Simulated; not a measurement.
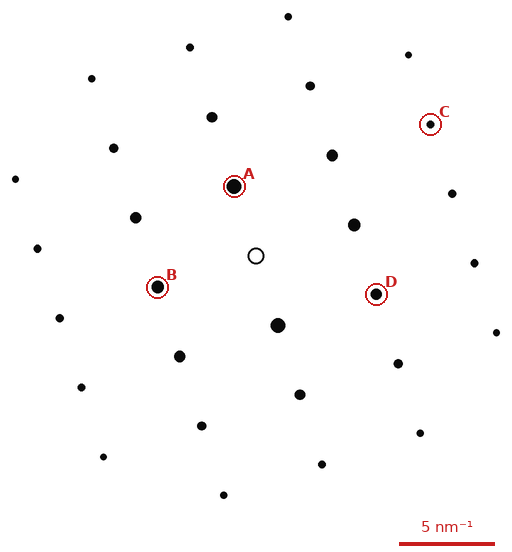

Simulated selected-area electron diffraction pattern (200 kV, kinematic approximation, thin crystal, B = 0.8 Å² for all atoms). The zone axis points towards the electron source and the pattern is seen from the source side.

The sample is Pt, space group Pm-3m (No. 221), a = 2.603 Å. Structure: coordinates from a relaxation with DFT, r2SCAN, plane waves (500 eV) with PAW, scalar-relativistic; the starting structure was generated, so it need not be a known form of this composition.

Spot A is indexed 0 0 -1 and spot B -1 1 0.

> Give hkl for C, D.

C = A − 2B = 2 -2 -1 (d = 0.868 Å). D = −A − B = 1 -1 1 (d = 1.503 Å).

> Which zone axis is this?

The cross product of A and B is parallel to [110]; every spot obeys hu + kv + lw = 0.

Timing: a run of the r2SCAN relaxation behind this took 23 s (wall time) on 2 threads of Arm Neoverse V1, with a peak memory of 0.35 GiB. The host was shared, and the program was a development build.
